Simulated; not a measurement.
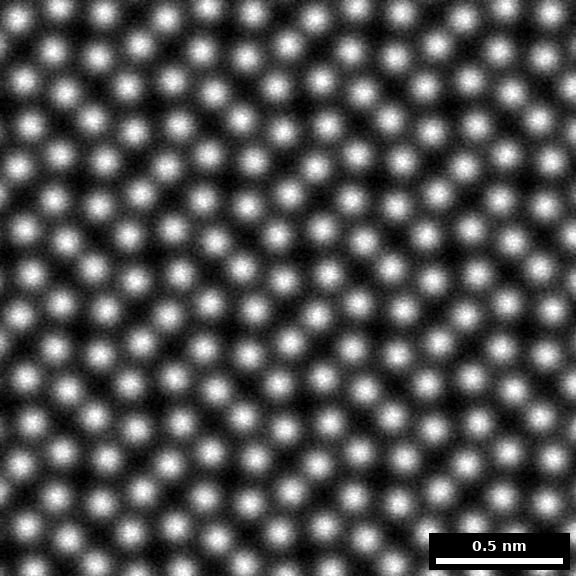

iDPC-like image of Ge (P4_32_12, No. 96) along [001]. Simulated as the projected potential of neutral atoms (B = 0.3 Å²) blurred by a 0.72 Å probe, the thin-sample limit of integrated differential phase contrast. Shot noise and a slight drift were added. Structure: the input geometry of a calculation.

Interpret the image.

The columns repeat on a square net with a repeat of 5.90 Å (plane group p4gm). All columns are alike (Ge). The shortest distance between visible columns is 1.50 Å in projection. Along the beam the structure repeats every 7.00 Å (by the cell; the image doesn't show it).

Run time: the run behind this took 7.3 s (wall time) on 4 threads of Intel Xeon Platinum 8375C (Ice Lake). Shared host; development build.
